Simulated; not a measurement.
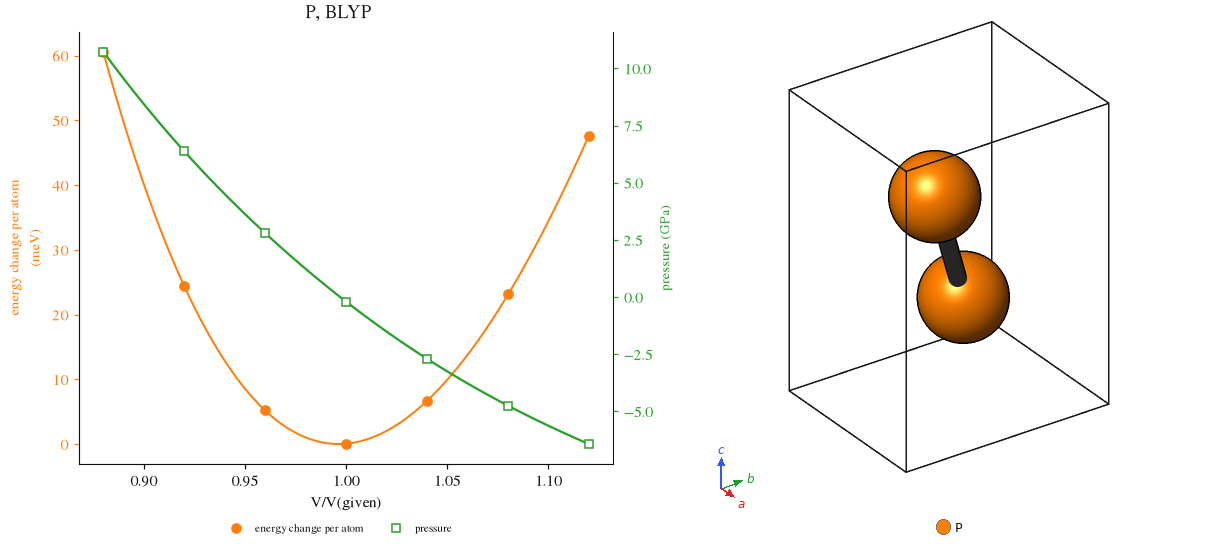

Figure. Energy change per atom and pressure against V/V(given) for P, space group P6_3/mmc (No. 194). The conventional cell is drawn beside the plot.

V(given) is 17.14 Å³/atom.

A third-order Birch–Murnaghan fit gives V0 = 17.07 Å³/atom, B0 = 69.3 GPa and B′ = 3.5. The energy change per atom is 60.63 meV at V/V(given) 0.88 and 47.61 meV at 1.12; the lowest computed point is at V/V(given) 1.00 (0.00 meV), in a single well. The pressure falls from 10.74 GPa at V/V(given) 0.88 to −6.43 GPa at 1.12, and changes sign near 1.00.

Method: plane-wave DFT, scalar-relativistic PAW made under PBE with cores redone for the functional, no dispersion; the given relaxed cell is scaled uniformly, energy at zero smearing counts from the unscaled cell, pressure at the given Fermi-Dirac smearing is positive in compression. Level: BLYP, no spin polarisation.

- wave cutoff: 420 eV
- smearing width: 0.1 eV
- k mesh: 12×12×11

Cell as given: a = 3.448 Å, b = 3.448 Å, c = 3.330 Å, α = 90.00°, β = 90.00°, γ = 120.00°; 2 atoms.

Input of one of the runs behind the figure:
```
crystal:
  lattice:
    - [3.4010222714, 0.0, 0.0]
    - [-1.7005111357, 2.9453716858, 0.0]
    - [0.0, 0.0, 3.2848481628]
  atoms:
    - { symbol: P, position: [0.3333333333, 0.6666666667, 0.25] }
    - { symbol: P, position: [0.6666666667, 0.3333333333, 0.75] }
hamiltonian:
  xc: blyp
  pseudopotentials:
    kind: paw
    paw:
      P: "pseudopotentials/P.paw"
basis:
  ecutwfc: 420
  fft_grid_basis: typed
kpoints:
  mp_grid: { grid: [12, 12, 11], shift: [0, 0, 0] }
magnetization:
  spin_polarized: false
scf:
  occupations: { method: fermi_dirac, width: 0.1 }
  lower_state_search: "off"
output:
  stress: true
```

Cost: 7 timed runs behind this (BLYP equation of state; inputs of 2 atoms) needed 0.56 to 1 s of wall time each (median 0.78 s), on 2 threads (processor not recorded). The program was a development build.
